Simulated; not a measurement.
Run report: GaCuSe2, geometry relaxation (part 1 of 2)

System: GaCuSe2 (8 atoms in the cell).
Method: DFT, PBEsol, plane waves, PAW, no spin polarisation.

The structure was built on a prototype by a generator; it need not be a known phase. Figures and captions count atoms from 1; the log counts them from 0 in places.

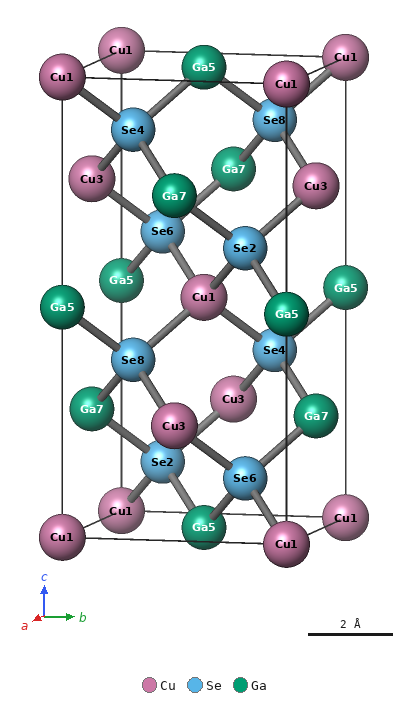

Fig. 1: The structure as given in the input (ball-and-stick view of the cell 2 times as large as that of the calculation, set on its symmetry axes, seen slightly off an axis; atoms are numbered from 1 in the order of the input). Near neighbours in the crystal (not all of them lie inside the picture): Cu has 4 Se at 2.41 Å; Se has 2 Cu at 2.41 Å and 2 Ga at 2.41 Å; Ga has 4 Se at 2.41 Å.

## The input
```yaml
crystal:
  lattice:
    - [-2.7798838111, 2.7798838111, 5.5597676222]
    - [2.7798838111, -2.7798838111, 5.5597676222]
    - [2.7798838111, 2.7798838111, -5.5597676222]
  atoms:
    - { symbol: Cu, position: [0.0, 0.0, 0.0] }
    - { symbol: Se, position: [0.375, 0.375, 0.5] }
    - { symbol: Cu, position: [0.75, 0.25, 0.5] }
    - { symbol: Se, position: [0.125, 0.625, 0.0] }
    - { symbol: Ga, position: [0.5, 0.5, 0.0] }
    - { symbol: Se, position: [0.875, 0.875, 0.5] }
    - { symbol: Ga, position: [0.25, 0.75, 0.5] }
    - { symbol: Se, position: [0.625, 0.125, 0.0] }
kpoints:
  mp_grid: { grid: [6, 6, 6] }
hamiltonian:
  xc: pbesol
scf:
  occupations: { method: fermi_dirac, width: 0.03 }
relax:
  f_tol: 0.01
  cell: {}
  max_steps: 120
output:
  write_density: true
  write_potential: true
  elf: true
  volumetric_format: npy
```

Launched with:
```bash
dft run input.yaml --threads 4 --pin off --max-ram 4608MiB --backend cpu --events-out ev --progress --plain --runs-dir out
```

## What the program printed
```
Engine: dft, x86_64-unknown-linux-gnu
Pseudopotentials: kind: paw
Pseudopotential: Cu, paw, valence charge 19, recommended cutoff 420 eV (normal), Cu.paw
Pseudopotential: Se, paw, valence charge 16, recommended cutoff 420 eV (normal), Se.paw
Pseudopotential: Ga, paw, valence charge 13, recommended cutoff 420 eV (normal), Ga.paw
Functional definition: PBEsol
  exchange = pbesol_x
  correlation = pbesol_c
Crystal: 8 atoms, lattice volume = 171.858 Å³
Basis set: ecut = 420 eV, 3411 PW (Γ), exchange–correlation on 96×96×96 points (8 copies of the dense FFT grid, shifted against one another)
Bands: 77, of which v1, the nominal top of the filled ones, is band 64 counted from 1 (63 counted from 0)
Symmetry: 8 space group operations
Space group: I-42d (ITA 122), of the structure as read, at distance tolerance 5.6e-5 Å
k-points: 30 of 216 (time reversal used)
Non-local potential: Cu, projectors of the file, l = 0: 3, l = 1: 2, l = 2: 3, l = 3: 1
Non-local potential: Se, projectors of the file, l = 0: 2, l = 1: 2, l = 2: 3, l = 3: 1
Non-local potential: Ga, projectors of the file, l = 0: 2, l = 1: 2, l = 2: 3, l = 3: 1
PAW form: soft (Blöchl's): semilocal exchange-correlation on the pseudo side does not see the compensation charge
PAW frozen core: Cu, regenerated for the run's functional, and the local potential with it (the file was generated under x = pbe(κ = 0.804, μ = 0.2195149727645171), c = pbe(β = 0.06672455060314922))
PAW frozen core: Se, regenerated for the run's functional, and the local potential with it (the file was generated under x = pbe(κ = 0.804, μ = 0.2195149727645171), c = pbe(β = 0.06672455060314922))
PAW frozen core: Ga, regenerated for the run's functional, and the local potential with it (the file was generated under x = pbe(κ = 0.804, μ = 0.2195149727645171), c = pbe(β = 0.06672455060314922))
PAW one-centre angular grid: Cu, 590 points (default); XC on 64 Gauss nodes
PAW one-centre angular grid: Se, 590 points (default); XC on 64 Gauss nodes
PAW one-centre angular grid: Ga, 590 points (default); XC on 64 Gauss nodes
Initial density: superposition of atomic densities (neutral atoms: chi_scale 0, normalization atom), corrected by the library's trained network
Initial wavefunctions: pseudopotential atomic-orbital guess
Functional: x = pbesol(κ = 0.804, μ = 0.12345679012345678), c = pbesol(β = 0.046)
SCF iter   1: F=—  HF=-42364.399933 eV  |F-HF|=—  |Δ(HF+E_count)|=         —  Δρ=8.97e-3  dr2=9.38e-2  ethr=1.77e-3  ⟨swp⟩=6.0  Hψ=8137  notcnv=0  defer=1
preconditioner: auto → Resta (q_TF=auto, 2.598 Å⁻¹)  ε∞=4.9  [insulator: Δε(μ)=0.139 eV  Ē_g=12.204 eV  σ=0.030 eV  W_gap=0.82  n_scr=60 (ndim 8)  ℏωp=24.0 eV  f_vac=0.121  D(μ)=0.06/eV (n_scr^D=0)  ε∞_Penn≈4.9]
SCF iter   2: F=—  HF=-42364.402790 eV  |F-HF|=—  |Δ(HF+E_count)|=   2.86e-3  Δρ=8.74e-3  dr2=8.50e-2  ethr=7.33e-5  ⟨swp⟩=2.2  Hψ=4768  notcnv=0  defer=219
SCF iter   3: F=—  HF=-42364.382321 eV  |F-HF|=—  |Δ(HF+E_count)|=   2.05e-2  Δρ=1.77e-3  dr2=4.54e-3  ethr=6.64e-5  ⟨swp⟩=2.0  Hψ=4123  notcnv=0  defer=219
SCF iter   4: F=—  HF=-42364.381616 eV  |F-HF|=—  |Δ(HF+E_count)|=   7.06e-4  Δρ=3.92e-4  dr2=3.64e-4  ethr=3.55e-6  ⟨swp⟩=2.0  Hψ=2636  notcnv=0  defer=219
SCF iter   5: F=—  HF=-42364.381639 eV  |F-HF|=—  |Δ(HF+E_count)|=   2.36e-5  Δρ=2.30e-4  dr2=6.86e-5  ethr=2.85e-7  ⟨swp⟩=2.0  Hψ=3171  notcnv=0  defer=219
SCF iter   6: F=—  HF=-42364.381593 eV  |F-HF|=—  |Δ(HF+E_count)|=   4.60e-5  Δρ=7.71e-5  dr2=9.83e-6  ethr=5.36e-8  ⟨swp⟩=2.0  Hψ=3198  notcnv=0  defer=219
SCF iter   7: F=—  HF=-42364.381592 eV  |F-HF|=—  |Δ(HF+E_count)|=   9.83e-7  Δρ=3.41e-5  dr2=1.85e-6  ethr=7.68e-9  ⟨swp⟩=3.0  Hψ=3840  notcnv=0  defer=219
SCF iter   8: F=—  HF=-42364.381593 eV  |F-HF|=—  |Δ(HF+E_count)|=   1.16e-6  Δρ=9.92e-6  dr2=2.11e-7  ethr=1.45e-9  ⟨swp⟩=2.1  Hψ=2941  notcnv=0  defer=219
SCF iter   9: F=-42364.381593 eV  HF=-42364.381593 eV  |F-HF|=3.73e-9  |Δ(HF+E_count)|=   2.97e-8  Δρ=2.24e-6  dr2=4.71e-9  ethr=7.81e-11  ⟨swp⟩=8.7  Hψ=15635  notcnv=0
SCF 1 converged in 9 iterations: F = -42364.381593 eV  dr2 = 4.71e-9
  Residual-converged pass: ⟨swp⟩=1.0  Hψ=2435  notcnv=0  max |occ|·‖R‖ = 7.1e-9 eV (tolerance 1.0e-8 eV)  dr2=4.71e-9  dr2_onsite=8.91e-9  max |Δocc| = 1.6e-12
  greatest PAW one-centre occupation: 1.000 electrons in one spin orbital (limit 2), on the Cu atom at site 2 (counted from 0), in its partial waves of l = 0
relax step   1: F+E_penalty+E_count = -42364.38159342 eV  Δ(F+E_penalty+E_count) = +0.000e0 eV  max|allowed force component| = 4.438e-1 eV/Å  Δτ_max = 0.0000 Å  P = +0.182 GPa  Ω = 171.858 Å³  (9 SCF iters, dr2 threshold 1.00e-7 eV, accepted)
Crystal: 8 atoms, lattice volume = 172.186 Å³
Initial density: handed on by an earlier stage of this run
Initial wavefunctions: those handed on with the density
iter 1 solved again at ethr=9.01e-6 eV; its pass at ethr=3.10e-3 eV (dr2=1.15e-2 eV) is discarded
SCF iter   1: F=—  HF=-42364.421765 eV  |F-HF|=—  |Δ(HF+E_count)|=         —  Δρ=3.20e-3  dr2=1.24e-2  ethr=9.01e-6  ⟨swp⟩=2.1  Hψ=9946  notcnv=0
preconditioner: auto → Resta (q_TF=auto, 2.597 Å⁻¹)  ε∞=4.9  [insulator: Δε(μ)=0.112 eV  Ē_g=12.232 eV  σ=0.030 eV  W_gap=0.73  n_scr=60 (ndim 8)  ℏωp=24.0 eV  f_vac=0.113  D(μ)=0.08/eV (n_scr^D=0)  ε∞_Penn≈4.9]
SCF iter   2: F=—  HF=-42364.420645 eV  |F-HF|=—  |Δ(HF+E_count)|=   1.12e-3  Δρ=2.35e-3  dr2=5.73e-3  ethr=9.01e-6  ⟨swp⟩=2.0  Hψ=4566  notcnv=0
SCF iter   3: F=—  HF=-42364.419368 eV  |F-HF|=—  |Δ(HF+E_count)|=   1.28e-3  Δρ=1.29e-3  dr2=1.83e-3  ethr=4.48e-6  ⟨swp⟩=2.0  Hψ=4610  notcnv=0
SCF iter   4: F=—  HF=-42364.419085 eV  |F-HF|=—  |Δ(HF+E_count)|=   2.82e-4  Δρ=3.84e-4  dr2=1.53e-4  ethr=1.43e-6  ⟨swp⟩=2.0  Hψ=2641  notcnv=0
SCF iter   5: F=—  HF=-42364.419042 eV  |F-HF|=—  |Δ(HF+E_count)|=   4.38e-5  Δρ=8.94e-5  dr2=9.32e-6  ethr=1.19e-7  ⟨swp⟩=2.0  Hψ=3947  notcnv=0
SCF iter   6: F=-42364.419038 eV  HF=-42364.419038 eV  |F-HF|=1.80e-7  |Δ(HF+E_count)|=   3.45e-6  Δρ=1.86e-5  dr2=6.21e-7  ethr=6.25e-10  ⟨swp⟩=7.3  Hψ=17772  notcnv=0
SCF 2 converged in 6 iterations: F = -42364.419038 eV  dr2 = 6.21e-7
relax step   2: F+E_penalty+E_count = -42364.41903824 eV  Δ(F+E_penalty+E_count) = -3.744e-2 eV  max|allowed force component| = 1.276e-1 eV/Å  Δτ_max = 0.0315 Å  P = -0.125 GPa  Ω = 172.186 Å³  energy of the carried Pulay correction = -7.830e-5 eV  (6 SCF iters, dr2 threshold 8.00e-7 eV, accepted)
Crystal: 8 atoms, lattice volume = 171.675 Å³
iter 1 solved again at ethr=2.46e-6 eV; its pass at ethr=3.10e-3 eV (dr2=3.15e-3 eV) is discarded
SCF iter   1: F=—  HF=-42364.423611 eV  |F-HF|=—  |Δ(HF+E_count)|=         —  Δρ=1.70e-3  dr2=3.45e-3  ethr=2.46e-6  ⟨swp⟩=2.3  Hψ=9142  notcnv=0
preconditioner: auto → Resta (q_TF=auto, 2.598 Å⁻¹)  ε∞=4.9  [insulator: Δε(μ)=0.107 eV  Ē_g=12.248 eV  σ=0.030 eV  W_gap=0.71  n_scr=60 (ndim 8)  ℏωp=24.0 eV  f_vac=0.113  D(μ)=0.08/eV (n_scr^D=0)  ε∞_Penn≈4.9]
SCF iter   2: F=—  HF=-42364.423453 eV  |F-HF|=—  |Δ(HF+E_count)|=   1.57e-4  Δρ=1.33e-3  dr2=1.88e-3  ethr=2.46e-6  ⟨swp⟩=2.0  Hψ=4587  notcnv=0
SCF iter   3: F=—  HF=-42364.422993 eV  |F-HF|=—  |Δ(HF+E_count)|=   4.61e-4  Δρ=5.80e-4  dr2=3.68e-4  ethr=1.47e-6  ⟨swp⟩=2.0  Hψ=4193  notcnv=0
SCF iter   4: F=—  HF=-42364.422869 eV  |F-HF|=—  |Δ(HF+E_count)|=   1.24e-4  Δρ=1.23e-4  dr2=1.64e-5  ethr=2.88e-7  ⟨swp⟩=2.0  Hψ=2813  notcnv=0
SCF iter   5: F=—  HF=-42364.422876 eV  |F-HF|=—  |Δ(HF+E_count)|=   7.10e-6  Δρ=4.52e-5  dr2=2.73e-6  ethr=1.28e-8  ⟨swp⟩=2.0  Hψ=3990  notcnv=0
SCF iter   6: F=-42364.422875 eV  HF=-42364.422875 eV  |F-HF|=6.01e-8  |Δ(HF+E_count)|=   1.42e-6  Δρ=1.07e-5  dr2=2.45e-7  ethr=6.25e-10  ⟨swp⟩=9.2  Hψ=18975  notcnv=0
SCF 3 converged in 6 iterations: F = -42364.422875 eV  dr2 = 2.45e-7
relax step   3: F+E_penalty+E_count = -42364.42287472 eV  Δ(F+E_penalty+E_count) = -3.836e-3 eV  max|allowed force component| = 1.932e-3 eV/Å  Δτ_max = 0.0135 Å  P = +0.041 GPa  Ω = 171.675 Å³  energy of the carried Pulay correction = +4.381e-5 eV  (6 SCF iters, dr2 threshold 8.00e-7 eV, accepted)
Crystal: 8 atoms, lattice volume = 171.778 Å³
iter 1 solved again at ethr=4.78e-9 eV; its pass at ethr=3.10e-3 eV (dr2=6.12e-6 eV) is discarded
SCF iter   1: F=—  HF=-42364.422915 eV  |F-HF|=—  |Δ(HF+E_count)|=         —  Δρ=6.46e-5  dr2=4.17e-6  ethr=4.78e-9  ⟨swp⟩=3.0  Hψ=10770  notcnv=0
preconditioner: auto → Resta (q_TF=auto, 2.598 Å⁻¹)  ε∞=4.9  [insulator: Δε(μ)=0.121 eV  Ē_g=12.248 eV  σ=0.030 eV  W_gap=0.77  n_scr=60 (ndim 8)  ℏωp=24.0 eV  f_vac=0.114  D(μ)=0.07/eV (n_scr^D=0)  ε∞_Penn≈4.9]
SCF iter   2: F=—  HF=-42364.422915 eV  |F-HF|=—  |Δ(HF+E_count)|=   4.77e-7  Δρ=4.78e-5  dr2=2.36e-6  ethr=3.25e-9  ⟨swp⟩=2.0  Hψ=2798  notcnv=0
SCF iter   3: F=—  HF=-42364.422915 eV  |F-HF|=—  |Δ(HF+E_count)|=   1.80e-7  Δρ=3.99e-5  dr2=1.82e-6  ethr=1.85e-9  ⟨swp⟩=2.0  Hψ=4230  notcnv=0
SCF iter   4: F=—  HF=-42364.422915 eV  |F-HF|=—  |Δ(HF+E_count)|=   1.90e-7  Δρ=8.63e-6  dr2=1.04e-7  ethr=1.42e-9  ⟨swp⟩=2.0  Hψ=2811  notcnv=0
SCF iter   5: F=-42364.422915 eV  HF=-42364.422915 eV  |F-HF|=3.62e-9  |Δ(HF+E_count)|=   7.11e-9  Δρ=3.12e-6  dr2=1.47e-8  ethr=1.61e-11  ⟨swp⟩=6.1  Hψ=14920  notcnv=0
SCF 4 converged in 5 iterations: F = -42364.422915 eV  dr2 = 1.47e-8
relax step   4: F+E_penalty+E_count = -42364.42291485 eV  Δ(F+E_penalty+E_count) = -4.012e-5 eV  max|allowed force component| = 1.360e-4 eV/Å  Δτ_max = 0.0004 Å  P = -0.002 GPa  Ω = 171.778 Å³  energy of the carried Pulay correction = +1.914e-5 eV  (5 SCF iters, dr2 threshold 2.06e-8 eV, accepted)
Initial wavefunctions: pseudopotential atomic-orbital guess (no wavefunctions were taken with the density)
iter 1 solved again at ethr=1.33e-7 eV; its pass at ethr=3.10e-3 eV (dr2=1.71e-4 eV) is discarded
SCF iter   1: F=—  HF=-42364.422933 eV  |F-HF|=—  |Δ(HF+E_count)|=         —  Δρ=8.49e-6  dr2=2.28e-8  ethr=1.33e-7  ⟨swp⟩=3.0  Hψ=14376  notcnv=0
eigensolver tolerance schedule: the retry pair's looser diagonalisation over-reported the residual by 7479.92 of it (diagonalisation noise at 0.48 of the residual, at the tolerance the schedule requests for it); recorded, not acted on — ethr = c·dr2/N_el stays at c = 1.0e-1
preconditioner: auto → Resta (q_TF=auto, 2.598 Å⁻¹)  ε∞=4.9  [insulator: Δε(μ)=0.121 eV  Ē_g=12.248 eV  σ=0.030 eV  W_gap=0.76  n_scr=60 (ndim 8)  ℏωp=24.0 eV  f_vac=0.113  D(μ)=0.07/eV (n_scr^D=0)  ε∞_Penn≈4.9]
SCF iter   2: F=—  HF=-42364.422865 eV  |F-HF|=—  |Δ(HF+E_count)|=   6.83e-5  Δρ=4.42e-6  dr2=7.09e-9  ethr=1.78e-11  ⟨swp⟩=3.3  Hψ=5856  notcnv=0
SCF iter   3: F=—  HF=-42364.422865 eV  |F-HF|=—  |Δ(HF+E_count)|=   1.36e-7  Δρ=1.71e-6  dr2=2.44e-9  ethr=5.54e-12  ⟨swp⟩=2.0  Hψ=3390  notcnv=0
SCF iter   4: F=—  HF=-42364.422865 eV  |F-HF|=—  |Δ(HF+E_count)|=   1.63e-8  Δρ=1.54e-6  dr2=2.73e-9  ethr=1.91e-12  ⟨swp⟩=2.0  Hψ=4172  notcnv=0
SCF iter   5: F=—  HF=-42364.422865 eV  |F-HF|=—  |Δ(HF+E_count)|=  3.78e-10  Δρ=3.01e-7  dr2=2.26e-10  ethr=1.91e-12  ⟨swp⟩=2.0  Hψ=2788  notcnv=0
SCF iter   6: F=-42364.422865 eV  HF=-42364.422865 eV  |F-HF|=5.09e-11  |Δ(HF+E_count)|=  1.89e-10  Δρ=1.49e-7  dr2=3.73e-11  ethr=1.00e-12  ⟨swp⟩=6.3  Hψ=11192  notcnv=0
SCF 5 converged in 6 iterations: F = -42364.422865 eV  dr2 = 3.73e-11
relax step   5: F+E_penalty+E_count = -42364.42286510 eV  Δ(F+E_penalty+E_count) = +4.975e-5 eV  max|allowed force component| = 1.338e-4 eV/Å  Δτ_max = 0.0000 Å  P = -0.002 GPa  Ω = 171.778 Å³  stress off target by 8.52e-3 GPa  SCF on the basis re-selected at this cell (its energy is not comparable with the rows above)  (6 SCF iters)
```

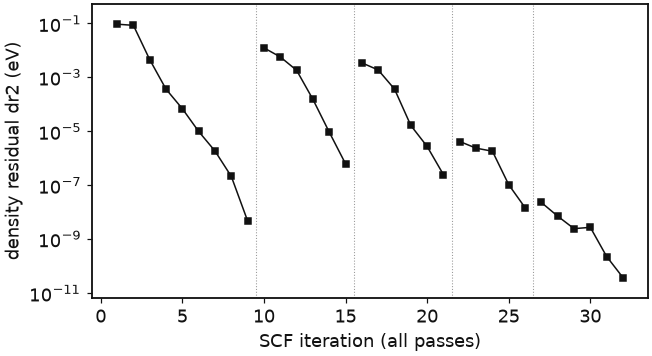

Fig. 2: Convergence of the self-consistent field: density residual dr2 against the SCF iteration. The dotted lines part the SCF passes of the relaxation: geometry steps, rejected trials and re-solves on a re-selected basis. The 5 passes take 5 to 9 iterations each, 32 in all.

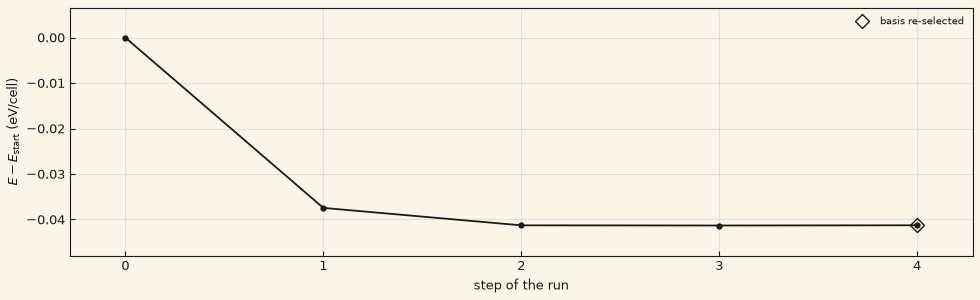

Fig. 3: Progress of the relaxation, step by step (the first geometry is step 0 here and step 1 in the log).

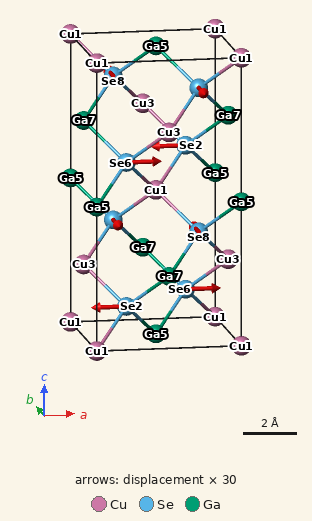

Fig. 4: The starting structure with the displacements (without the part carried along by the change of the cell) as red arrows, magnified 30 times (ball-and-stick view of the cell 2 times as large as that of the calculation, set on its symmetry axes, seen slightly off an axis). The largest moves relative to the cell, 0.046 Å, are those of Se2, Se4, Se6 and Se8. Ga and Cu stay in place. The drawn cell changes at constant volume: a = b 5.560 → 5.570 Å (+0.2 %), c 11.120 → 11.072 Å (−0.4 %). Among the contacts that change: Cu1–Se2 2.407 → 2.381 Å, Ga5–Se6 2.407 → 2.434 Å. The space group stays I-42d (No. 122). The energy falls by 41.3 meV per cell of the calculation in 3 geometry steps. The largest force component goes from 0.44 to 0.00013 eV/Å. The pressure goes from 0.18 to 0.00 GPa. A last SCF at the same geometry on a re-selected plane-wave basis shifts the energy by +0.1 meV per cell of the calculation. (Atoms are counted from 1 in the order of the input.)

```
basis re-selected at this cell: Δ(F+E_penalty+E_count) = +4.975e-5 eV, ΔP = -0.000 GPa vs the last step (what re-selecting the basis moved, of the pressure what is left beyond the Pulay correction that the steps carried, after the strain that the cell walked since its last selection, with what the two solves' SCF thresholds leave and, on support functions, any second-order correction that the steps lacked; it is no measure of the basis error at this ecutwfc). This SCF's stress stands 8.52e-3 GPa from its target on what of the cell is left free (relax.cell.stress_tol is 5.00e-2 GPa) and its largest allowed force component is 1.34e-4 eV/Å (relax.f_tol is 1.00e-2 eV/Å): within both
SCF converged after 6 iterations
Free energy (F): -42364.422865 eV
Harris-Foulkes:  -42364.422865 eV  (|F-HF|=5.09e-11)
Internal energy: -42364.422620 eV  (E = F + TS)
E sigma→0 (E₀):  -42364.422743 eV
Entropy (-TS):   -0.000245 eV (-0.031 meV/atom)
Fermi energy:    8.962999 eV
--- Per-component energies (eV) ---
  E_band       = -2617.566777
  E_kinetic    = 1307.896047
  E_local      = -24882.831691  (includes V_loc(G=0)·N_el)
  E_nonlocal   = -716.370098
  E_hartree    = 11645.260880
  E_xc         = -726.290476
  E_vxc        = -736.772646  (∫ρ·V_xc dr)
  E_paw        = -14639.634680  (= ΣΔE_a)
  E_vpaw       = -880.008472  (= ΣTr[D̂ρ^β])
  E_aug_tail   = -0.002071  (compensation charges beyond the density's cutoff)
  E_ewald      = -14358.622692
  E_core_change = 6.172162  (= ΣΔE_core)
  E_smearing   = -0.000245  (= −TS)
  E_closure    = -0.000000  (closes the sum)
  Σ components = -42364.422865   (vs F -42364.422865, Δ=0.00e0)
--- Forces (eV/Å), atoms counted from 1 ---
  atom   1  Cu    -0.00000000     0.00000000    -0.00000000
  atom   2  Se     0.00013379     0.00000000    -0.00000000
  atom   3  Cu    -0.00000000     0.00000000     0.00000000
  atom   4  Se    -0.00000000     0.00013379     0.00000000
  atom   5  Ga    -0.00000000     0.00000000     0.00000000
  atom   6  Se    -0.00013379     0.00000000     0.00000000
  atom   7  Ga     0.00000000     0.00000000    -0.00000000
  atom   8  Se    -0.00000000    -0.00013379     0.00000000
  max |Σ_I F_I| component: 9.39e-17 eV/Å
--- Stress (GPa, compression-positive) ---
       -0.007977      -0.000000      -0.000000
        0.000000      -0.007977       0.000000
       -0.000000       0.000000       0.008516
  P = ⅓ Tr σ = -0.0025 GPa (-0.025 kbar)
--- Band table (eV; the first three rows and the last of 30) ---
```

Timing: the PBEsol relaxation behind this (8 atoms in its input) took 19 s on 4 threads of AMD EPYC 9R45 (Zen 5), with a peak memory of 0.84 GiB. The host was shared, so the time is rough. The program was a development build.
